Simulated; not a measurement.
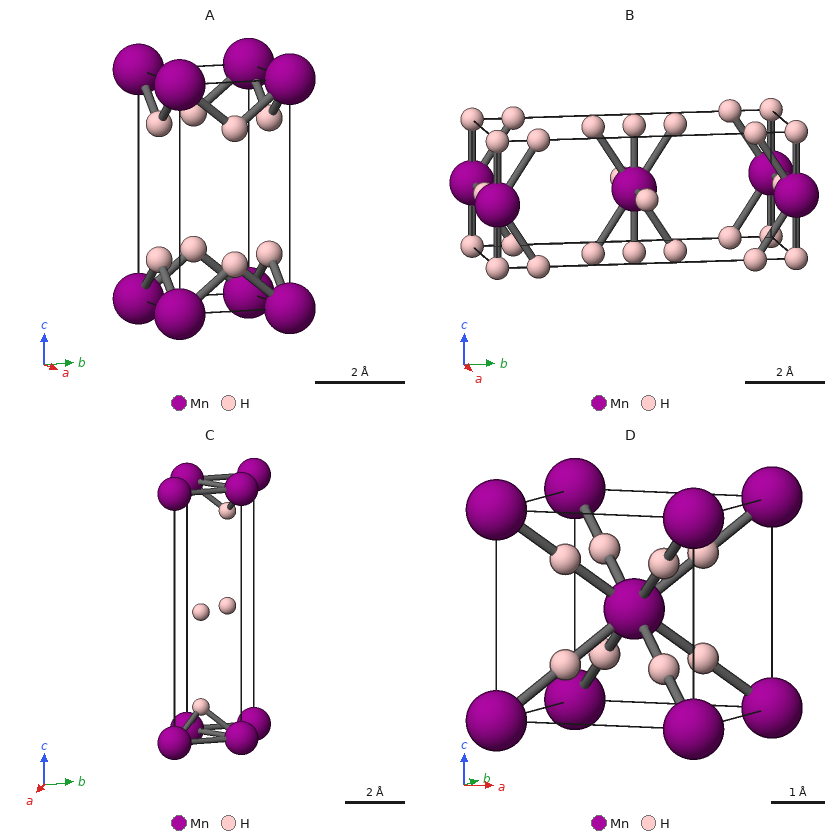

Four structures of MnH₄, each relaxed to rest (conventional cells in solid outline, small ones repeated, each panel with its own scale). Method: DFT PBE, scalar-relativistic, plane waves, PAW, with collinear spins.

Name the structure in each panel.

Answer. A: 5 atoms a cell on a primitive tetragonal lattice, P4/mmm; B: 10 atoms a cell on a base-centred orthorhombic lattice, Cmmm; C: 5 atoms a cell on a primitive hexagonal lattice, P-3m1; D: 10 atoms a cell on a body-centred cubic lattice, Im-3m.

Rank them by energy, lowest first.

Answer. A, then C (+175 meV/atom), D (+192 meV/atom) and B (+345 meV/atom), energies at zero smearing.

Collect the results in a table.

Answer.
| panel | structure | E − E(lowest) (meV/atom) | volume (Å³/atom) | gap (eV) |
| --- | --- | --- | --- | --- |
| A | P4/mmm | 0 | 7.3 | metal |
| C | P-3m1 | 175 | 8.9 | metal |
| D | Im-3m | 192 | 6.5 | metal |
| B | Cmmm | 345 | 8.7 | metal |

Some of these may be structure types tried for this composition rather than known phases, and the most stable form need not be among them. Gaps are taken on the k-mesh, the band path or extra points of each run.

Timing: 4 timed runs behind this (inputs of 5 atoms) needed 21 to 83 s of wall time each, on one thread of Arm Neoverse V2. Launch command: `dft run input.yaml --threads 1 --pin off --max-ram 2560MiB --backend cpu --events-out ev --progress --plain --runs-dir out`. The hosts were shared, so the times are rough. The program was a development build.
